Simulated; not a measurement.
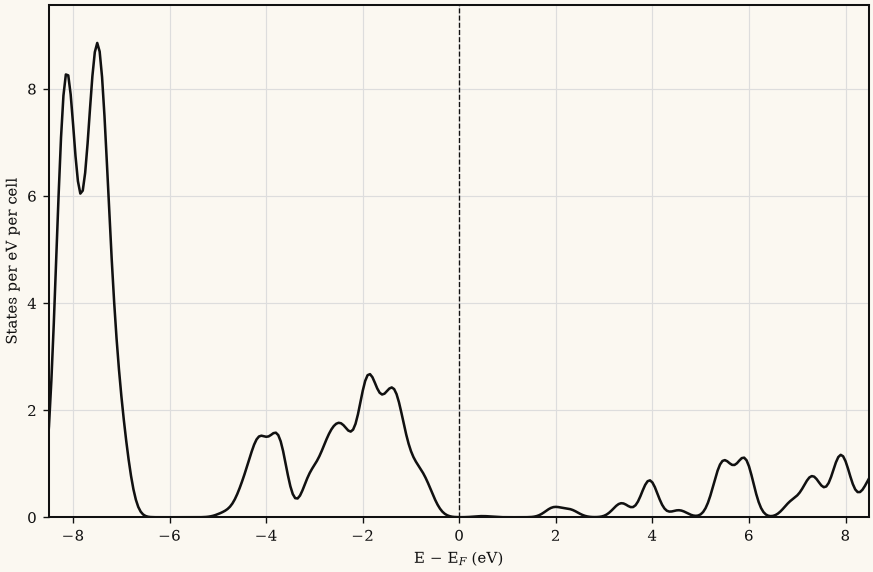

Write a caption that states what the plot shows.

Density of states of CdO, space group Imm2 (No. 44), 2 atoms in the cell, zincblende type, shear (xy) strain −3.2%. Level of theory: DFT, HSE06, plane waves, PAW, no spin polarisation, 6×6×6 k mesh, 420 eV cutoff, Fermi-Dirac smearing of 0.02 eV. Energies are counted from the Fermi level. The curve is built from the levels of the k mesh with Gaussians 0.4 eV wide, which also blur the band edges.

There is a gap; over the k points computed it is 0.98 eV (direct among those points). The upper group of valence states starts about 4.4 eV under the valence-band top (which lies at −0.5 eV on this axis), with a gap beneath it; it holds about 6 electrons a cell.

Time and hardware: the HSE06 single point behind this (2 atoms in its input) took 13 s (wall time) on 4 threads (processor not recorded). The program was a development build.
